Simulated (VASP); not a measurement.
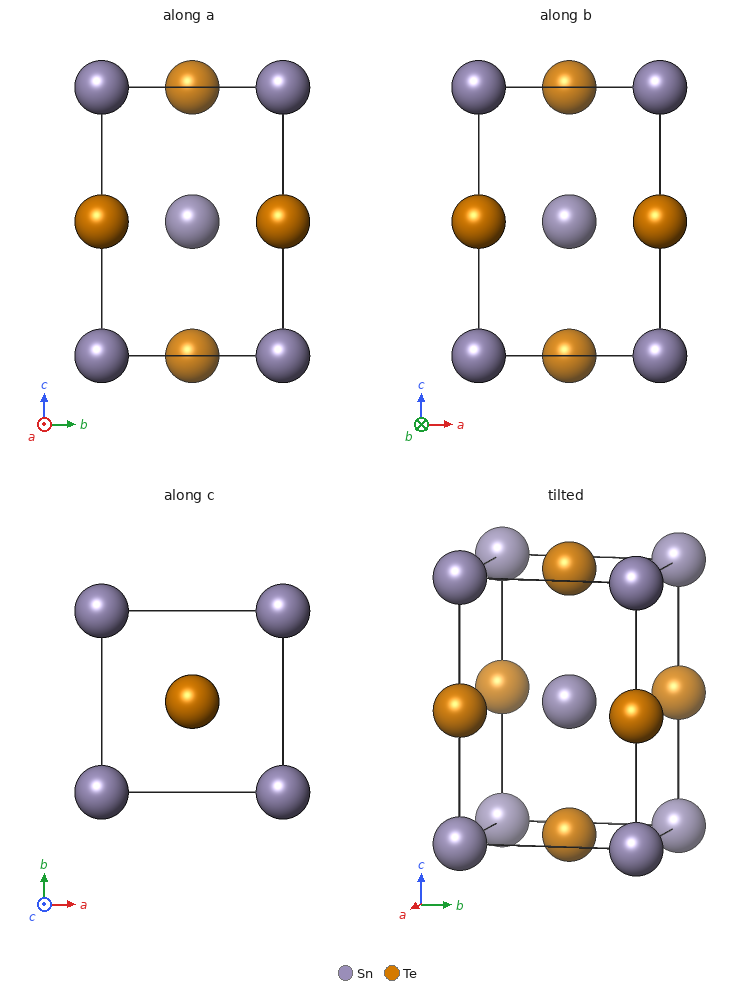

A spheres-only picture of a crystal structure, seen along the a axis, along the b axis, along the c axis and slightly off an axis. The lines enclose the conventional unit cell; boundary atoms appear with their images.

Lattice parameters: a = 4.3300 Å, b = 4.3300 Å, c = 6.4104 Å, α = 90.000°, β = 90.000°, γ = 90.000°.

Transcribe the picture into a CIF in P1 with every atom of the cell.

Answer.
```cif
data_structure
_symmetry_space_group_name_H-M 'P 1'
_symmetry_Int_Tables_number 1
_cell_length_a 4.3300
_cell_length_b 4.3300
_cell_length_c 6.4104
_cell_angle_alpha 90.000
_cell_angle_beta 90.000
_cell_angle_gamma 90.000
_cell_volume 120.19
loop_
_atom_site_label
_atom_site_type_symbol
_atom_site_fract_x
_atom_site_fract_y
_atom_site_fract_z
_atom_site_occupancy
Sn1 Sn 0.0000 0.0000 0.0000 1
Te1 Te 0.5000 0.5000 0.0000 1
Sn2 Sn 0.5000 0.5000 0.5000 1
Te2 Te 0.0000 0.0000 0.5000 1
```

The structure was taken from a structure type filled with these elements by a generator (whether the compound takes this form wasn't checked). The cell was then strained or its atoms displaced on purpose. It was run through VASP as a DFT input.

At this level of theory the cell isn't at rest (compressed, at 5 GPa), so its distances can differ from those at equilibrium, the more so the softer the solid.

Run time: the PBE single point behind this (2 atoms in its input) took 72 s of wall time on one MPI rank of Intel Xeon Platinum 8488C. The command was `mpirun -np 1 vasp_std`. The host was shared with other jobs.
